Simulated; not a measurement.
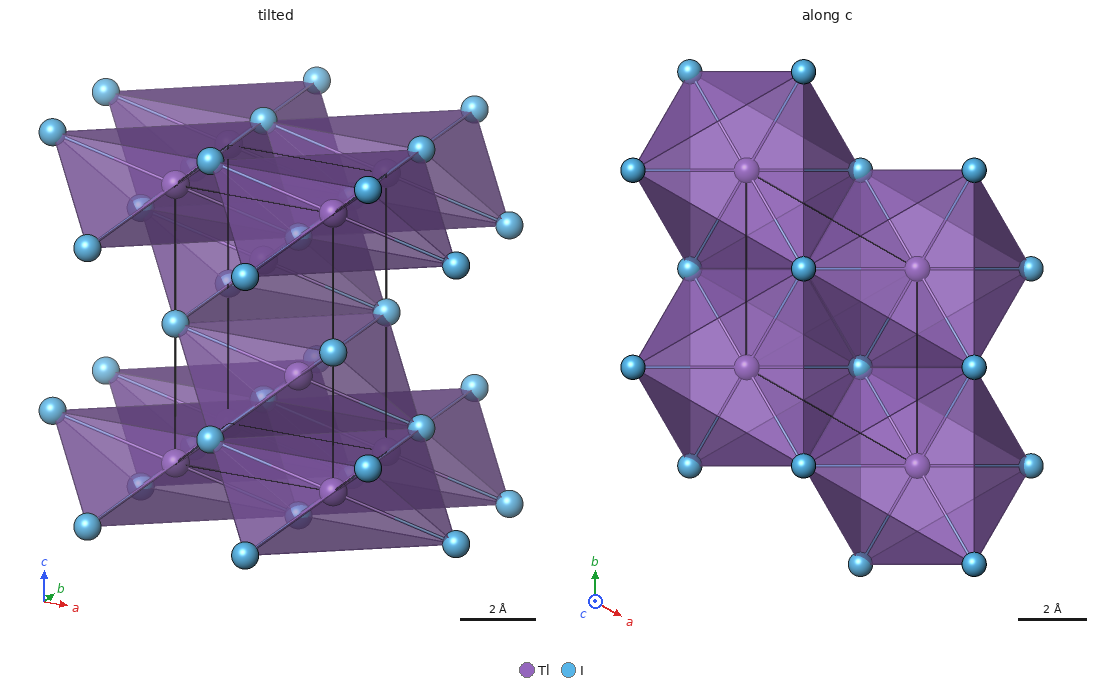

The figure gives a polyhedral picture of the atoms, viewed slightly off an axis and along the c axis. One conventional unit cell is framed, with atoms on its boundary repeated. Some neighbours outside the box are added.

TlI, space group R-3m (No. 166), a = 5.866 Å, b = 5.866 Å, c = 7.585 Å, α = 90.00°, β = 90.00°, γ = 120.00°. It goes back to a structure type filled with these elements by a generator (whether the compound takes this form wasn't checked). The cell was then strained or its atoms displaced on purpose. An electronic-structure calculation with the program was run on it.

This one geometry was computed with an electronic-structure code (DFT, plane waves, PAW) at three levels of theory: HSE06, r2SCAN and PBE. It was relaxed with r2SCAN and then strained.

Question: How does the band gap change with the level of theory?

Answer: PBE: a gap of 1.54 eV, indirect; r2SCAN: a gap of 1.87 eV, indirect; HSE06: a gap of 2.16 eV, indirect.

Question: Collect the results in a table.

Answer:
| level | cutoff (eV) | k-mesh of the run's cell | gap (eV) | pressure (GPa) |
| --- | --- | --- | --- | --- |
| HSE06 | 420 | 4×4×4 | 2.16 | 0.8 |
| r2SCAN | 500 | 6×6×6 | 1.87 | 0.4 |
| PBE | 420 | 6×6×6 | 1.54 | 0.9 |

Gaps are taken on the k-mesh, the band path or extra points of each run.

Wall times with 2 atoms in the input: PBE single point, 1.1 s; r2SCAN single point, 2.4 s; HSE06 single point, 23 s. They ran on 4 threads (processor not recorded). Each time covers all that its run computed. The program was a development build.
